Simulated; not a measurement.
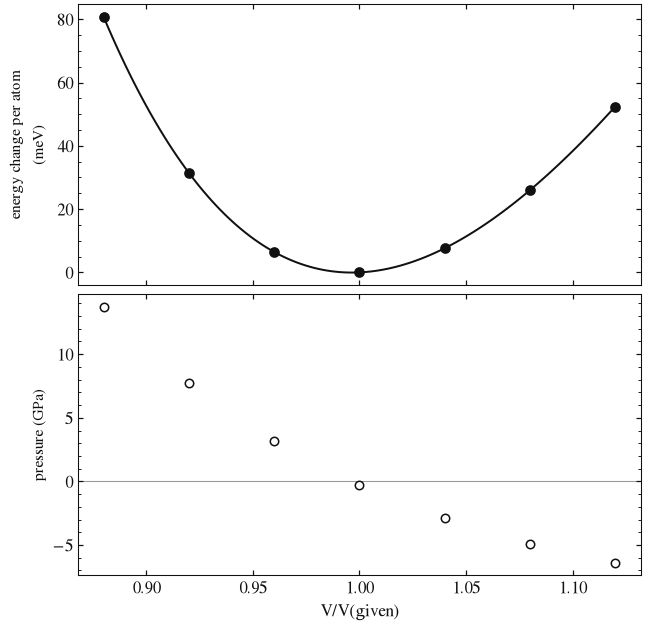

Plotted: energy change per atom and pressure against V/V(given) for Ag, space group Im-3m (No. 229).

Starting cell:
```xyz
1
Lattice="-1.6703 1.6703 1.6703 1.6703 -1.6703 1.6703 1.6703 1.6703 -1.6703" Properties=species:S:1:pos:R:3 pbc="T T T"
Ag    0.0000    0.0000    0.0000
```

Computed with an electronic-structure code: plane-wave DFT, scalar-relativistic PAW made under PBE with cores redone for the functional, no dispersion; the given relaxed cell is scaled uniformly, energy at zero smearing counts from the unscaled cell, pressure at the given Fermi-Dirac smearing is positive in compression. Level: revPBE, no spin polarisation.

- wave cutoff: 420 eV
- smearing width: 0.1 eV
- k mesh: 15×15×15

V(given) is 18.64 Å³/atom.

Q: Give the fitted equation-of-state parameters.

A: A third-order Birch–Murnaghan fit gives V0 = 18.57 Å³/atom, B0 = 76.8 GPa and B′ = 5.8.

Q: Read off the course of the pressure.

A: It falls from 13.69 GPa at V/V(given) 0.88 to −6.38 GPa at 1.12, and changes sign near 1.00.

The computed values:

```tsv
V/V(given)	energy change per atom (meV)	pressure (GPa)
0.88	80.64	13.69
0.92	31.43	7.74
0.96	6.45	3.19
1.00	0.00	-0.27
1.04	7.67	-2.91
1.08	26.02	-4.89
1.12	52.42	-6.38
```

Cost: 7 timed runs behind this (revPBE equation of state) took 0.85 to 1.4 s of wall time each (median 0.89 s), on 2 threads (processor not recorded). The program was a development build.
